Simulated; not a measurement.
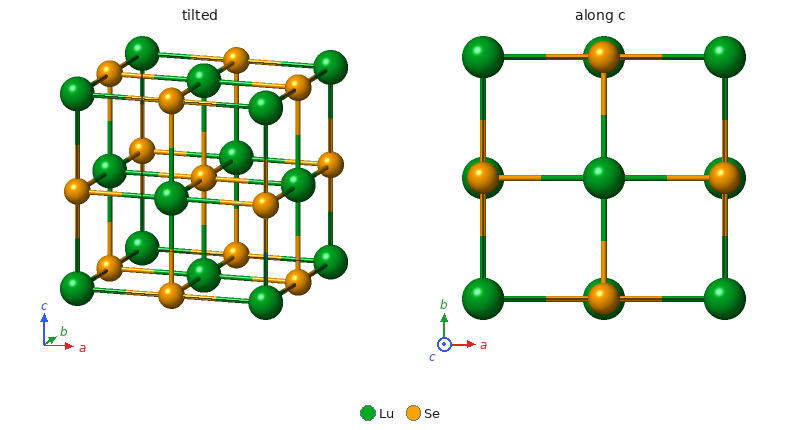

Ball-and-stick representation of a periodic structure, projected slightly off an axis and along the c axis. The outline marks the conventional unit cell. Cell: a = 5.25 Å, b = 5.25 Å, c = 5.25 Å, α = 90.00°, β = 90.00°, γ = 90.00°.

Where the cell comes from: a generated cell, made by putting these elements into a known structure type (the compound may or may not exist in this form). No relaxation was applied. The program was used for an electronic-structure calculation on it.

**Notes on the structure:**

The structure is one of LuSe. It belongs to space group Fm-3m (No. 225) and has a face-centred cubic lattice. It belongs to the family called rock salt (NaCl type). It has 8 atoms to the cell (4 Lu, 4 Se). About every Lu there are six Se in an octahedral arrangement at about 2.6 Å. Se bonds to six Lu in an octahedral arrangement at about 2.6 Å. The bonds build a three-dimensional framework.

Calculation details: unnamed code, DFT, PAW plane waves, LDA, spin-orbit; plane waves up to 420 eV, k-points about 0.19 Å⁻¹ apart, Fermi-Dirac smearing of 0.1 eV, no moments seeded, so the run stays non-magnetic, spinor wavefunctions.

**Metal or not?**

No gap: in this calculation bands cross the Fermi level.

**Predict the Bader charges.**

Lu +1.40 e; Se -1.40 e.

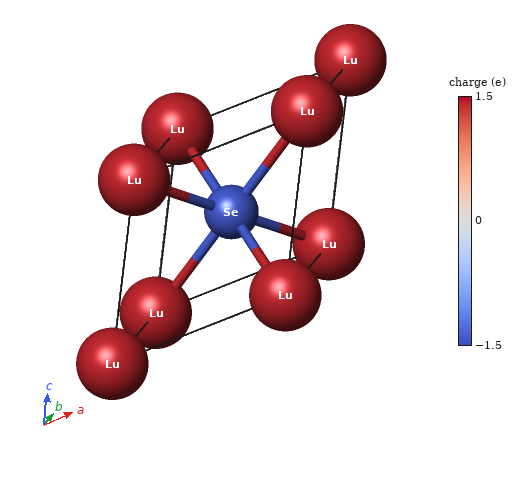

The atoms coloured by those charges. The run's cell of 2 atoms is drawn, so axes and origin can differ from the first picture.

**Is the structure relaxed at this level of theory?**

No. All forces vanish to within 0.01 eV/Å. The pressure is 18.0 GPa, so the cell would expand.

Time and hardware: the run behind this (2 atoms in its input) took 28 s of wall time on 2 threads (processor not recorded). The program was a development build.
